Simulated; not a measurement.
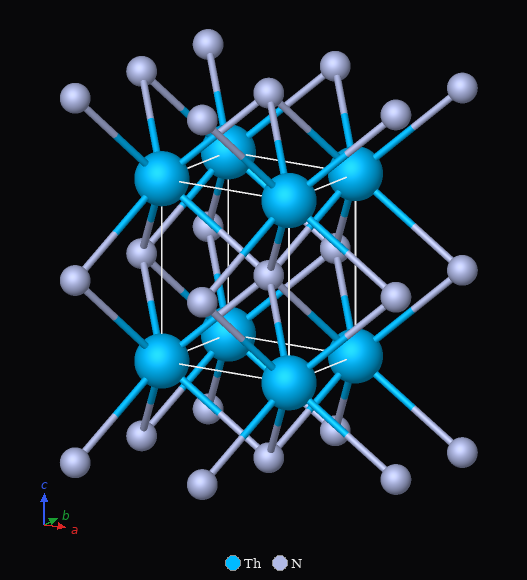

The figure gives a ball-and-stick picture of the atoms, viewed slightly off an axis. The edges of the conventional unit cell are marked. The bonded neighbours beyond the faces are included. Cell: a = 3.49 Å, b = 3.49 Å, c = 3.27 Å, α = 90.00°, β = 90.00°, γ = 120.00°.

Provenance: a structure type filled with these elements by a generator (whether the compound takes this form wasn't checked). Earlier steps of the study may have refined or changed the cell and positions. A calculation with the program used it as input.

Describe the crystal.

Its composition is ThN. Space group P-6m2 (No. 187), lattice primitive hexagonal. The prototype is tungsten carbide (WC) type. Counting shared atoms by their share gives 1 Th, 1 N, or 2 atoms. Th bonds to six N in a trigonal prismatic arrangement at about 2.6 Å. Each N has six Th in a trigonal prismatic arrangement at about 2.6 Å. The bonds build a three-dimensional framework.

Computational set-up: unnamed code, DFT r2SCAN, scalar-relativistic, plane waves, PAW, cutoff 500 eV, a 12×12×10 mesh of k-points, Gaussian smearing of 0.05 eV, no spin polarisation.

Predict the gap.

A metal: bands cross the Fermi level.

Predict the Bader charges.

Th +1.77 e; N -1.77 e.

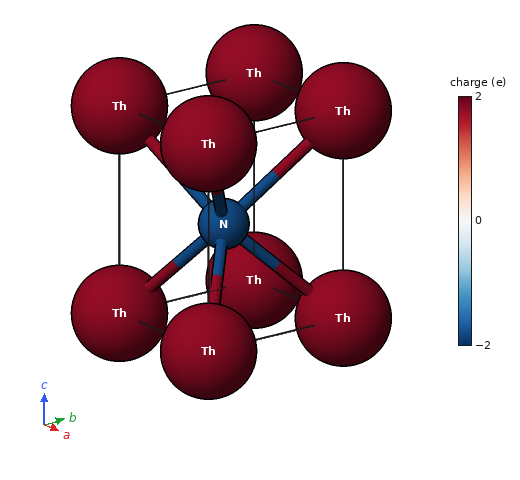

The atoms coloured by those charges. The run's cell of 2 atoms is drawn.

Does the calculation find this structure at rest?

Yes. All forces vanish to within 0.01 eV/Å. The pressure is 0.0 GPa, close to zero.

Run time: the r2SCAN single point behind this (2 atoms in its input) took 17 s of wall time on 2 threads (processor not recorded). The program was a development build.
